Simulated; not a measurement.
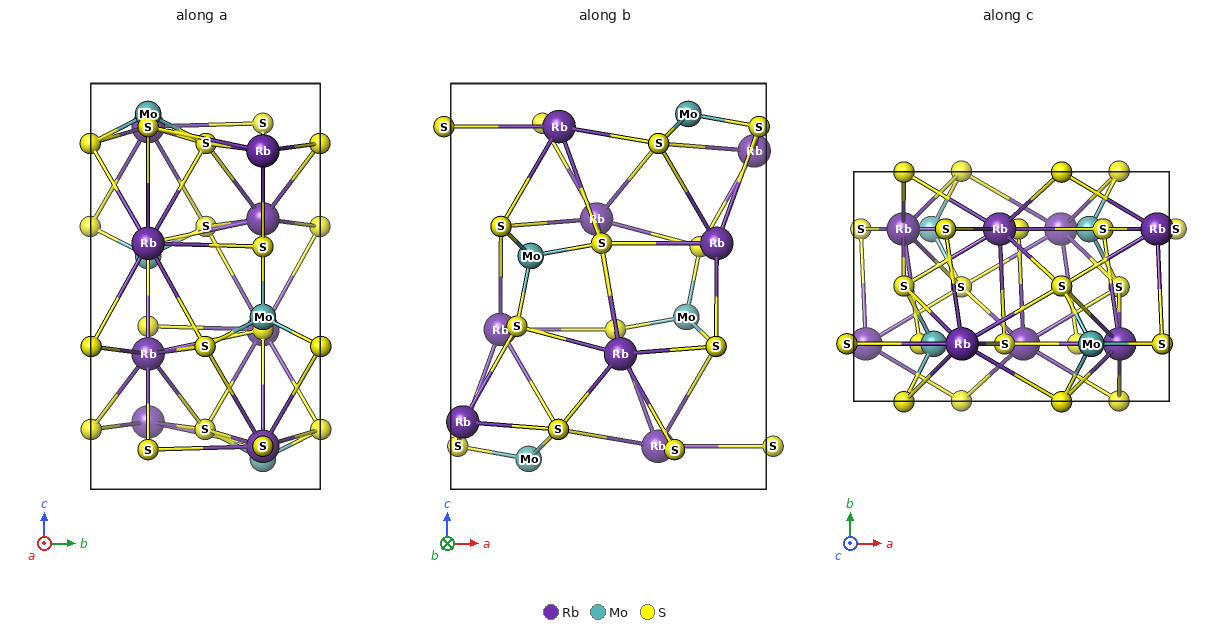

The crystal in a ball-and-stick representation, seen along the a axis, along the b axis and along the c axis. The frame is the conventional unit cell; atoms at its boundary are shown with their periodic copies.

Cell constants: a = 9.660 Å, b = 7.035 Å, c = 12.436 Å, α = 90.00°, β = 90.00°, γ = 90.00°.

> Determine the stoichiometry.

Rb₂MoS₄. The cell holds 8 Rb, 4 Mo, 16 S, counting shared atoms by their share.

> Describe the coordination of Mo.

Each Mo has four S in a tetrahedral arrangement at about 2.2 Å.

> How far does the bonding extend?

With all bonds counted the structure is a three-dimensional framework. Leaving out the bonds to Rb, what remains is separate MoS4 groups.

Its origin is a measured structure from the Crystallography Open Database. Earlier steps of the study may have refined or changed the cell and positions. The program was used for an electronic-structure calculation on it.

The run behind this (28 atoms in its input) took 5.7 min (wall time) on one thread of Arm Neoverse V1, with a peak memory of 2.4 GiB. The host was shared, and the program was a development build.
